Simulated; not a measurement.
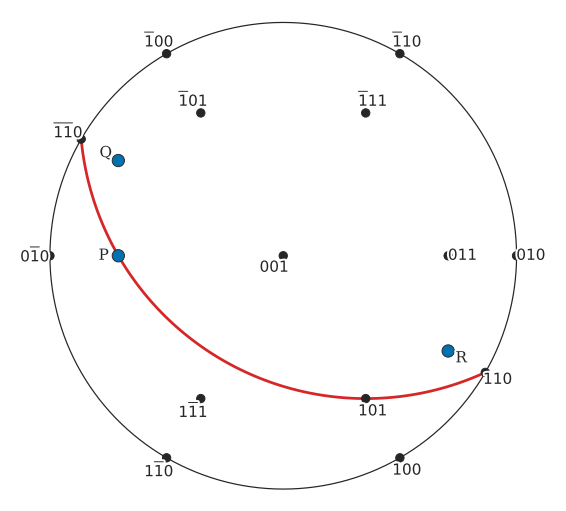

For Tl, the geometry relaxed with the program, DFT r2SCAN, scalar-relativistic, plane waves, PAW; the starting structure was generated, so it need not be a known form of this composition: stereographic projection of plane normals (upper hemisphere) centred on (0 0 1). Symmetry computed with spglib at a tolerance of 0.002 Å; standard conventional cell.

a = 3.480 Å, b = 3.480 Å, c = 8.514 Å, α = 90.00°, β = 90.00°, γ = 120.00°.

> Index the poles marked P, Q, R.

P is (0 −1 1), in four indices (0 −1 1 1), 70.5° from the centre; Q is (−1 −1 1), in four indices (−1 −1 2 1), 78.4° from the centre; R is (1 1 1), in four indices (1 1 −2 1), 78.4° from the centre.

> Which zone does the coloured great circle trace?

The zone [1 −1 −1]: its poles satisfy h − k − l = 0.

> What is the angle between the normals of (−1 1 1) and (−1 0 1), and what are their d_hkl = 1/|g|?

56.2°; d = 2.841 Å and 2.841 Å.

Cost: the r2SCAN cell relaxation behind this took 4.4 min of wall time on one thread (processor not recorded). The program was a development build.
